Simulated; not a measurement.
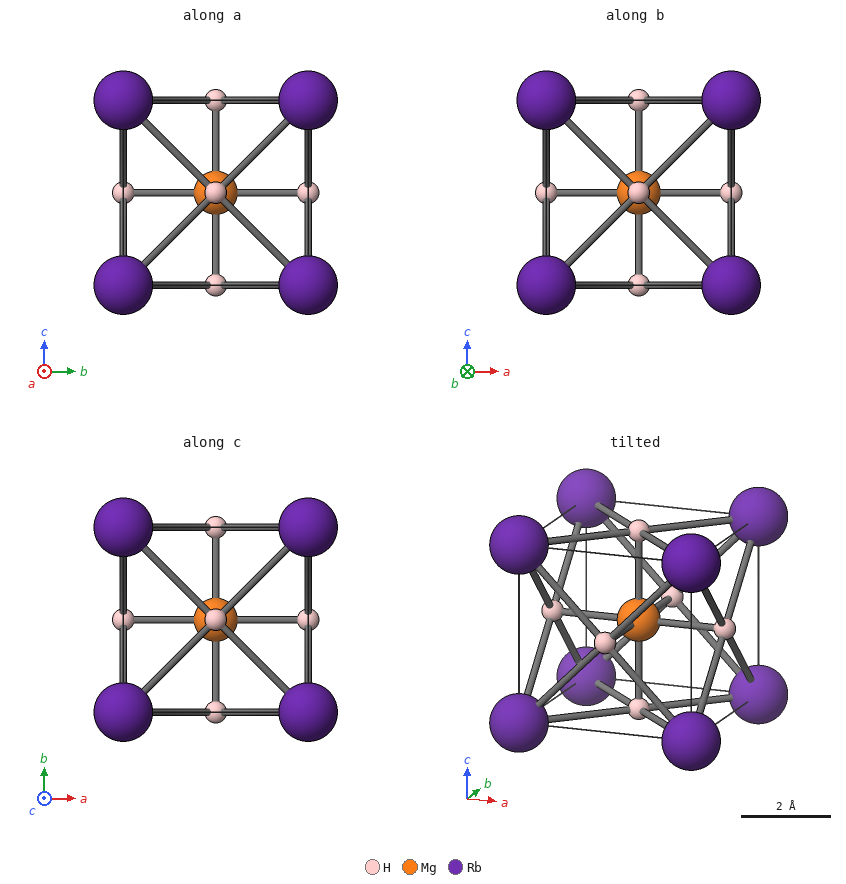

The structure above is drawn in ball-and-stick style and viewed along the a axis, along the b axis, along the c axis and slightly off an axis. The parallelepiped is the conventional unit cell.

Lattice parameters: a = 4.1765 Å, b = 4.1765 Å, c = 4.1765 Å, α = 90.000°, β = 90.000°, γ = 90.000°.

Question: Express the structure as a CIF in P1 with every atom of the cell.

Answer:
```cif
data_structure
_symmetry_space_group_name_H-M 'P 1'
_symmetry_Int_Tables_number 1
_cell_length_a 4.1765
_cell_length_b 4.1765
_cell_length_c 4.1765
_cell_angle_alpha 90.000
_cell_angle_beta 90.000
_cell_angle_gamma 90.000
_cell_volume 72.85
loop_
_atom_site_label
_atom_site_type_symbol
_atom_site_fract_x
_atom_site_fract_y
_atom_site_fract_z
_atom_site_occupancy
H1 H 0.0000 0.5000 0.5000 1
H2 H 0.5000 0.0000 0.5000 1
H3 H 0.5000 0.5000 0.0000 1
Mg1 Mg 0.5000 0.5000 0.5000 1
Rb1 Rb 0.0000 0.0000 0.0000 1
```

This is a generated cell, made by putting these elements into a known structure type (the compound may or may not exist in this form), not relaxed. The program was used for an electronic-structure calculation on it.

The run behind this (5 atoms in its input) took 26 s on one thread (processor not recorded). The program was a development build.
